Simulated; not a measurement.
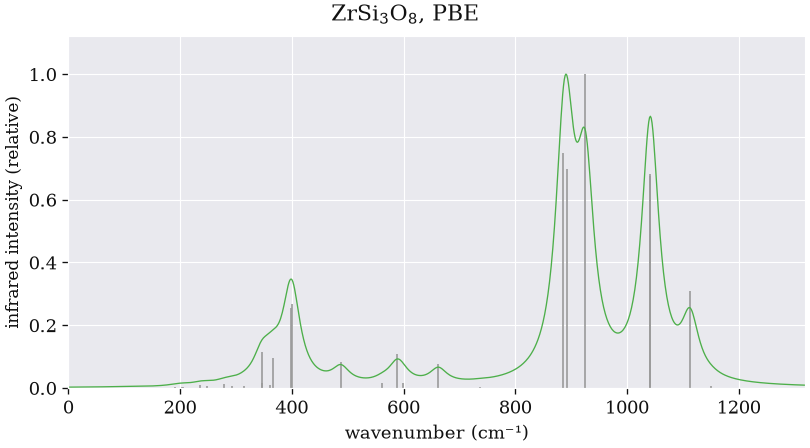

Plotted: infrared spectrum of the zone-centre phonons for ZrSi₃O₈, space group C2 (No. 5) (cell built by us, not taken from a database). Lines are broadened by Lorentzians of 38 cm⁻¹ full width; the spectrum is scaled to its strongest line. These are zero-field (TO) frequencies; inactive modes don't show.

Structure:
```xyz
12
Lattice="3.7633 -3.8311 -0.0005 3.7633 3.8311 -0.0005 -0.0042 0.0000 7.6135" Properties=species:S:1:pos:R:3 pbc="T T T"
Zr    3.7633    0.1545   -0.0005
Si    5.4582   -1.9121    5.5600
Si    2.0642   -1.9121    2.0525
Si    3.7612    3.6541    3.8063
O     1.0582    0.7578    4.6121
O     5.2288    1.2492    0.6857
O     2.2936    1.2492    6.9269
O     6.4642    0.7578    3.0004
O     2.9218    2.6877    4.8088
O     3.2084   -0.8545    1.5885
O     4.3139   -0.8545    6.0241
O     4.6006    2.6877    2.8037
```

How it was computed, with an electronic-structure code: infrared-active and silent optical phonons at the zone centre of an insulator with atoms at rest in the given cell, intensity summed over the level, zero macroscopic field, imaginary frequencies are negative; PAW. Level: PBE, no spin polarisation.

wave cutoff 420 eV; k mesh 4×4×4; occupations fixed; pressure 0 GPa.

**Which are the strongest infrared lines?**

The strongest infrared line is at 925.5 cm⁻¹, followed by 886.1 (75 % of it), 892.6 (70 % of it) and 1041.9 (68 % of it).

Run time: the PBE phonon run behind this took 2.6 min of wall time on 4 threads of Intel Xeon 6975P-C (Granite Rapids), with a peak memory of 2 GiB. Command: `dft run input.yaml --threads 4 --pin off --max-ram 8192MiB --backend cpu --events-out ev --progress --plain --runs-dir out`. The host was shared, so the time is rough. The program was a development build.
